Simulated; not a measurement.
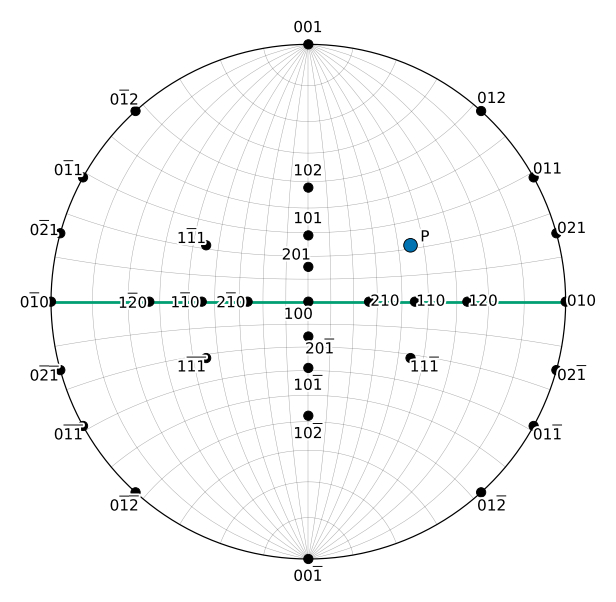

Crystal: NaF, the input geometry of an electronic-structure calculation (not necessarily at equilibrium); the starting structure was generated, so it need not be a known form of this composition. Stereographic projection of plane normals (upper hemisphere) centred on (1 0 0). The drawing is computed from the coordinates (standard cell, symmetry found to 0.002 Å).

a = 3.332 Å, b = 3.332 Å, c = 6.039 Å, α = 90.00°, β = 90.00°, γ = 90.00°.

Index the pole marked P.

P is (1 1 1), 48.8° from the centre.

Which zone does the coloured great circle trace?

The zone [0 0 1]: its poles satisfy l = 0.

What is the angle between the normals of (1 0 −1) and (1 1 −1), and what are their d_hkl = 1/|g|?

41.2°; d = 2.917 Å and 2.195 Å.

The PBE single point behind this (4 atoms in its input) took 31 s (wall time) on one thread of Arm Neoverse V1, with a peak memory of 0.37 GiB. The host was shared, and the program was a development build.
